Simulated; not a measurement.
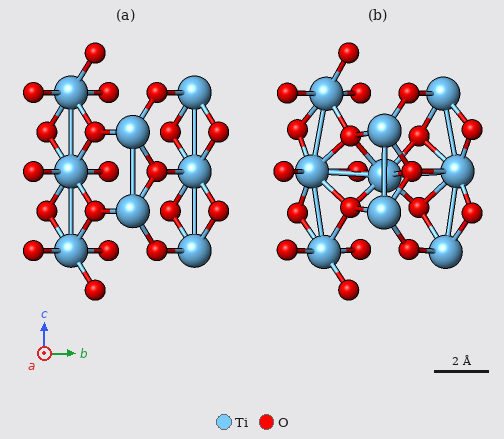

Left: perfect TiO₂. Right: the same region with one point defect, after relaxing the atoms in a supercell of 72 sites. Style: ball-and-stick. Shown: the atoms within 4.6 Å of one point, in a slice 4.2 Å thick across the line of sight, along the a axis.

Computed with an electronic-structure code, DFT, PBEsol, PAW, plane waves. Set-up: plane-wave cutoff 420 eV; k-point mesh 1 × 1 × 1; mesh shifted by (0.25, 0.25, 0.25); no spin polarisation. Fermi-Dirac smearing of 0.01 eV. A uniform background neutralises the charged cell. The axes drawn are those of the host's conventional cell.

### Which defect is it?

An extra titanium atom is put between the host's atoms (an interstitial).

The charge state of the cell is +4.

### How does the lattice respond?

The Ti atom starts at a place that has, in the undisturbed host, about 1 O at 1.29 Å around it and ends with 6 O at 1.85 to 2.09 Å. Of the host's atoms, a titanium atom moves furthest from its site, by 0.42 Å. The Ti atom itself moves about 1.67 Å from where it was put, the exact value depending on how a shift of the host is counted.

Limits of the set-up: the cell is charged, on a uniform background, and energies carry no finite-size correction.

Cost: the PBEsol relaxation behind this (73 atoms in its input) took 12 s of wall time on one NVIDIA GB200 GPU, with 8 threads of Arm Neoverse V2. The command was `dft run in.yaml --threads 8 --pin off --max-ram 118750MiB --runs-dir r --events-out ev --progress --plain --backend cuda --devices 0, --max-vram 170GiB`. The machine was shared, so the time is rough. The program was a development build.
